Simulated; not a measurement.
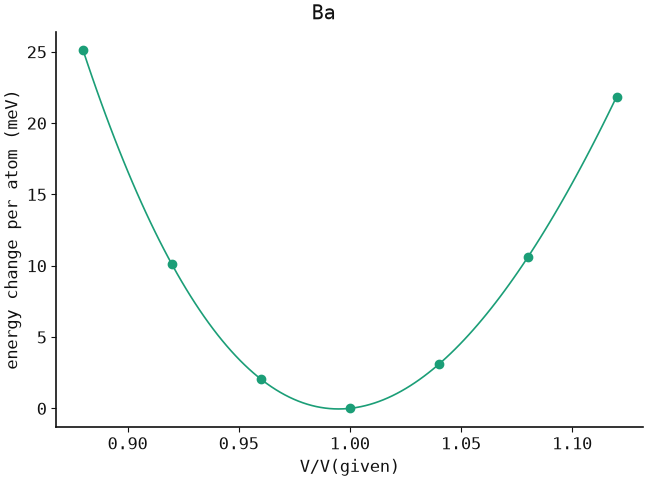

Plotted: energy change per atom against V/V(given) for Ba, space group P6/mmm (No. 191).

Cell as given: a = 7.404 Å, b = 7.404 Å, c = 4.399 Å, α = 90.00°, β = 90.00°, γ = 120.00°; 3 atoms.

Computed with an electronic-structure code: plane-wave DFT, scalar-relativistic PAW made under PBE with cores redone for the functional, no dispersion; the given relaxed cell is scaled uniformly, energy at zero smearing counts from the unscaled cell, pressure at the given Fermi-Dirac smearing is positive in compression. Level: RPBE, no spin polarisation.

wave cutoff 420 eV; smearing width 0.1 eV; k mesh 6×6×8.

V(given) is 69.61 Å³/atom.

**What equilibrium volume and bulk modulus follow from the curve?**

A third-order Birch–Murnaghan fit gives V0 = 69.26 Å³/atom, B0 = 7.48 GPa.

Cost: 7 timed runs behind this (RPBE equation of state; inputs of 3 atoms) took 4.5 to 7.6 s of wall time each (median 5.6 s), on 2 threads of Arm Neoverse V1. The hosts were shared, so the times are rough. The program was a development build.
